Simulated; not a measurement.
## InGa$_{2}$As$_{3}$: one change and its effect

System: InGa$_{2}$As$_{3}$ (Imm2, 6 atoms in the cell).
Method of the first run: DFT, PBE, plane waves, PAW, no spin polarisation.

The structure was built on a prototype by a generator; it need not be a known phase. The geometry comes from this level: r2SCAN. Text and figures count atoms from 1; the logs count them from 0 in places.

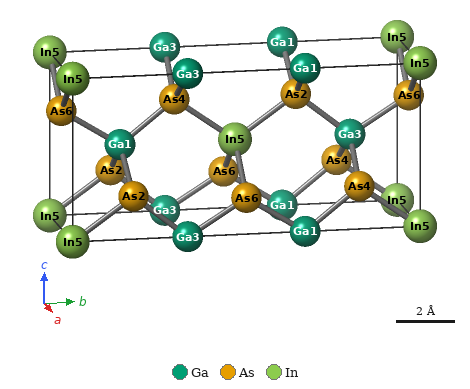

The structure as given in the input (ball-and-stick view of the cell 2 times as large as that of the calculation, set on its symmetry axes, seen slightly off an axis; atoms are numbered from 1 in the order of the input). An atom can appear more than once, as a periodic image.

Input, the first run:
```yaml
crystal:
  lattice:
    - [-2.0505567985, 6.1616740756, 2.9137567994]
    - [2.0505567985, -6.1616740756, 2.9137567994]
    - [2.0505567985, 6.1616740756, -2.9137567994]
  atoms:
    - { symbol: Ga, position: [0.6695360981, 1.0005095567, 0.6690265414] }
    - { symbol: As, position: [0.4375258999, 0.2626395094, 0.1748863905] }
    - { symbol: Ga, position: [0.3314830153, 0.0005095567, 0.3309734586] }
    - { symbol: As, position: [0.0877531189, 0.2626395094, 0.8251136095] }
    - { symbol: In, position: [0.0006281254, 0.0006281254, 0.0] }
    - { symbol: As, position: [0.7230737424, 0.2230737424, 0.5] }
kpoints:
  mp_grid: { grid: [8, 8, 8] }
  band_path:
    path:
      - [0.0, 0.0, 0.0]
      - [0.5, -0.5, 0.5]
      - [0.2776876547, -0.2776876547, 0.7223123453]
      - [-0.2776876547, 0.2776876547, 0.2776876547]
      - [0.3059048085, 0.3059048085, -0.3059048085]
      - [0.6940951915, -0.3059048085, 0.3059048085]
      - [0.0, 0.5, 0.0]
      - [0.25, 0.25, 0.25]
      - [0.5, 0.0, 0.0]
    npoints: 1
hamiltonian:
  xc: pbe
scf:
  occupations: { method: fermi_dirac, width: 0.02 }
  n_extra_bands: 5
output:
  forces: true
  stress: true
  eigenvalues: true
```

Launched with:
```bash
dft run input.yaml --threads 2 --pin off --max-ram 3686MiB --backend cpu --events-out ev --progress --plain --runs-dir out
```

Hardware: 2 threads of Arm Neoverse N1, 24 GiB of memory available, shared host.

Output, shortened to warnings, some set-up lines, iterations and results (the first run):
```
Basis set: ecut = 420 eV, 2867 PW (Γ), FFT grids on a1+a2, a2+a3, a3, exchange–correlation on 80×60×96 points (8 copies of the dense FFT grid, shifted against one another)
Symmetry: 4 space group operations
k-points: 95 of 512 (time reversal used)
Initial density: superposition of atomic densities (neutral atoms: chi_scale 0, normalization atom), corrected by the library's trained network
[...]
SCF iter   1: F=—  HF=-27734.083194 eV  |F-HF|=—  |Δ(HF+E_count)|=         —  Δρ=1.92e-3  dr2=1.02e-2  ethr=1.77e-3  ⟨swp⟩=6.5  Hψ=16575  notcnv=0
SCF iter   2: F=—  HF=-27734.077780 eV  |F-HF|=—  |Δ(HF+E_count)|=   5.41e-3  Δρ=1.22e-3  dr2=3.89e-3  ethr=1.22e-5  ⟨swp⟩=2.0  Hψ=8266  notcnv=0  defer=94
SCF iter   3: F=—  HF=-27734.077375 eV  |F-HF|=—  |Δ(HF+E_count)|=   4.05e-4  Δρ=7.02e-4  dr2=6.82e-4  ethr=4.63e-6  ⟨swp⟩=2.0  Hψ=7317  notcnv=0  defer=94
SCF iter   4: F=—  HF=-27734.077017 eV  |F-HF|=—  |Δ(HF+E_count)|=   3.58e-4  Δρ=2.77e-4  dr2=1.25e-4  ethr=8.12e-7  ⟨swp⟩=2.0  Hψ=6937  notcnv=0  defer=94
SCF iter   5: F=—  HF=-27734.077072 eV  |F-HF|=—  |Δ(HF+E_count)|=   5.47e-5  Δρ=9.54e-5  dr2=1.96e-5  ethr=1.48e-7  ⟨swp⟩=2.0  Hψ=5987  notcnv=0  defer=94
SCF iter   6: F=—  HF=-27734.077097 eV  |F-HF|=—  |Δ(HF+E_count)|=   2.49e-5  Δρ=3.55e-5  dr2=1.91e-6  ethr=2.34e-8  ⟨swp⟩=2.0  Hψ=6937  notcnv=0  defer=94
SCF iter   7: F=—  HF=-27734.077099 eV  |F-HF|=—  |Δ(HF+E_count)|=   1.96e-6  Δρ=1.88e-5  dr2=3.41e-7  ethr=2.27e-9  ⟨swp⟩=2.0  Hψ=8362  notcnv=0  defer=94
SCF iter   8: F=-27734.077099 eV  HF=-27734.077099 eV  |F-HF|=2.69e-8  |Δ(HF+E_count)|=   1.70e-7  Δρ=2.99e-6  dr2=1.02e-8  ethr=1.19e-10  ⟨swp⟩=8.1  Hψ=19834  notcnv=0
SCF 1 converged in 8 iterations: F = -27734.077099 eV  dr2 = 1.02e-8
NSCF: frozen V_eff on 9 k-points
SCF converged after 8 iterations
Free energy (F): -27734.077099 eV
Harris-Foulkes:  -27734.077099 eV  (|F-HF|=2.69e-8)
Internal energy: -27734.076976 eV  (E = F + TS)
E sigma→0 (E₀):  -27734.077038 eV
Entropy (-TS):   -0.000123 eV (-0.020 meV/atom)
Fermi energy:    7.996435 eV
--- Per-component energies (eV) ---
  E_band       = -947.253079
  E_kinetic    = 784.842592
  E_local      = -11215.555343  (includes V_loc(G=0)·N_el)
  E_nonlocal   = -794.832140
  E_hartree    = 5581.533589
  E_xc         = -591.062186
  E_vxc        = -453.049050  (∫ρ·V_xc dr)
  E_paw        = -13639.416062  (= ΣΔE_a)
  E_vpaw       = -431.726702  (= ΣTr[D̂ρ^β])
  E_aug_tail   = -0.000201  (compensation charges beyond the density's cutoff)
  E_ewald      = -7859.587226
  E_smearing   = -0.000123  (= −TS)
  E_closure    = 0.000000  (closes the sum)
  Σ components = -27734.077099   (vs F -27734.077099, Δ=0.00e0)
--- Forces (eV/Å), atoms counted from 1 ---
  atom   1  Ga     0.00000000     0.00001209    -0.01935265
  atom   2  As     0.00000000    -0.02252286     0.00390014
  atom   3  Ga    -0.00000000    -0.00001209    -0.01935265
  atom   4  As     0.00000000     0.02252286     0.00390014
  atom   5  In     0.00000000    -0.00000000     0.02645769
  atom   6  As     0.00000000    -0.00000000     0.00444871
  max |Σ_I F_I| component: 1.38e-6 eV/Å
--- Stress (GPa, compression-positive) ---
        2.465169      -0.000000      -0.000000
       -0.000000       2.470925       0.000000
       -0.000000       0.000000       2.460635
  P = ⅓ Tr σ = 2.4656 GPa (24.656 kbar)
```

The second run used a changed input.

The two runs side by side:

| quantity | the first run | the second run |
| --- | --- | --- |
| outcome | converged | converged |
| free energy per atom (eV) | −4622.3462 | −4631.4361 |
| gap on the mesh (eV) | 0.05 | 0.51 |
| pressure (GPa) | 2.47 | −0.01 |
| largest force (eV/Å) | 0.026 | 0.004 |
| SCF iterations | 8 | 8 |
| irreducible k-points | 95 | 95 |
| plane waves at Γ | 2867 | 3711 |
| wall time (shared host) | 77 s | 2.2 min |

What was changed in the input?

The change (lines with − go, lines with + come):
```diff
-  xc: pbe
+  xc: r2scan
```

The total energies belong to different methods, so their difference says nothing on which is more stable or more accurate. The gap on the mesh goes from 0.05 to 0.51 eV. The pressure goes from 2.47 to −0.01 GPa. The largest force goes from 0.026 to 0.004 eV/Å. The functional changes from PBE to r2SCAN. The number of SCF iterations is the same. The default cutoff goes from 420 to 500 eV with the change. The plane waves at Γ go from 2867 to 3711. On the same kind of shared host the second run took about 1.7 times as long.

Output, shortened to warnings, some set-up lines, iterations and results (the second run):
```
Basis set: ecut = 500 eV, 3711 PW (Γ), FFT grids on a1+a2, a2+a3, a3, exchange–correlation on 180×120×216 points (64 copies of the dense FFT grid, shifted against one another)
Symmetry: 4 space group operations
k-points: 95 of 512 (time reversal used)
Initial density: superposition of atomic densities (neutral atoms: chi_scale 0, normalization atom), corrected by the library's trained network
[...]
SCF iter   1: F=—  HF=-27788.593530 eV  |F-HF|=—  |Δ(HF+E_count)|=         —  Δρ=7.36e-3  dr2=3.40e-2  dr2_τ=1.65e-2  ethr=1.77e-3  ⟨swp⟩=6.6  Hψ=17124  notcnv=0
SCF iter   2: F=—  HF=-27788.616398 eV  |F-HF|=—  |Δ(HF+E_count)|=   2.29e-2  Δρ=2.21e-3  dr2=4.66e-3  dr2_τ=1.50e-4  ethr=4.05e-5  ⟨swp⟩=3.0  Hψ=10065  notcnv=0  defer=94
SCF iter   3: F=—  HF=-27788.616133 eV  |F-HF|=—  |Δ(HF+E_count)|=   2.66e-4  Δρ=1.61e-3  dr2=2.03e-3  dr2_τ=2.42e-5  ethr=5.55e-6  ⟨swp⟩=2.0  Hψ=7298  notcnv=0  defer=94
SCF iter   4: F=—  HF=-27788.616405 eV  |F-HF|=—  |Δ(HF+E_count)|=   2.72e-4  Δρ=6.52e-4  dr2=4.18e-4  dr2_τ=4.18e-6  ethr=2.42e-6  ⟨swp⟩=2.0  Hψ=8361  notcnv=0  defer=94
SCF iter   5: F=—  HF=-27788.616388 eV  |F-HF|=—  |Δ(HF+E_count)|=   1.67e-5  Δρ=1.63e-4  dr2=3.54e-5  dr2_τ=4.79e-7  ethr=4.97e-7  ⟨swp⟩=2.0  Hψ=8361  notcnv=0  defer=94
SCF iter   6: F=—  HF=-27788.616382 eV  |F-HF|=—  |Δ(HF+E_count)|=   5.56e-6  Δρ=4.55e-5  dr2=4.91e-6  dr2_τ=5.24e-8  ethr=4.22e-8  ⟨swp⟩=2.0  Hψ=5959  notcnv=0  defer=94
SCF iter   7: F=—  HF=-27788.616385 eV  |F-HF|=—  |Δ(HF+E_count)|=   2.56e-6  Δρ=1.05e-5  dr2=2.41e-7  dr2_τ=2.65e-9  ethr=5.85e-9  ⟨swp⟩=3.0  Hψ=8361  notcnv=0  defer=94
SCF iter   8: F=-27788.616385 eV  HF=-27788.616385 eV  |F-HF|=7.62e-9  |Δ(HF+E_count)|=   2.46e-8  Δρ=2.81e-6  dr2=1.25e-8  dr2_τ=1.87e-10  ethr=1.19e-10  ⟨swp⟩=9.0  Hψ=19671 …
SCF 1 converged in 8 iterations: F = -27788.616385 eV  dr2 = 1.25e-8
NSCF: frozen V_eff on 9 k-points
SCF converged after 8 iterations
Free energy (F): -27788.616385 eV
Harris-Foulkes:  -27788.616385 eV  (|F-HF|=7.62e-9)
Internal energy: -27788.616385 eV  (E = F + TS)
E sigma→0 (E₀):  -27788.616385 eV
Fermi energy:    7.986386 eV
--- Per-component energies (eV) ---
  E_band       = -1004.231884
  E_kinetic    = 782.736694
  E_local      = -11226.560109  (includes V_loc(G=0)·N_el)
  E_nonlocal   = -787.716812
  E_hartree    = 5592.233028
  E_xc         = -547.693611
  E_vxc        = -477.953919  (∫ρ·V_xc dr)
  E_paw        = -13737.315430  (= ΣΔE_a)
  E_vpaw       = -505.980679  (= ΣTr[D̂ρ^β])
  E_aug_tail   = -0.000101  (compensation charges beyond the density's cutoff)
  E_vtau       = 26.777070  (kinetic-family band-sum trace: ∫τ·v_τ [+ j·A + Jᵃ·Aᵃ] dr)
  E_ewald      = -7859.587226
  E_core_change = -4.712817  (= ΣΔE_core)
  E_smearing   = -0.000000  (= −TS)
  E_closure    = 0.000000  (closes the sum)
  Σ components = -27788.616385   (vs F -27788.616385, Δ=0.00e0)
--- Forces (eV/Å), atoms counted from 1 ---
  atom   1  Ga     0.00000000    -0.00226698    -0.00050847
  atom   2  As    -0.00000000    -0.00365915     0.00164693
  atom   3  Ga    -0.00000000     0.00226698    -0.00050847
  atom   4  As    -0.00000000     0.00365915     0.00164693
  atom   5  In     0.00000000    -0.00000000     0.00114459
  atom   6  As     0.00000000    -0.00000000    -0.00342369
  max |Σ_I F_I| component: 2.18e-6 eV/Å
--- Stress (GPa, compression-positive) ---
       -0.006369      -0.000000      -0.000000
       -0.000000      -0.014248       0.000000
       -0.000000       0.000000      -0.009268
  P = ⅓ Tr σ = -0.0100 GPa (-0.100 kbar)
```
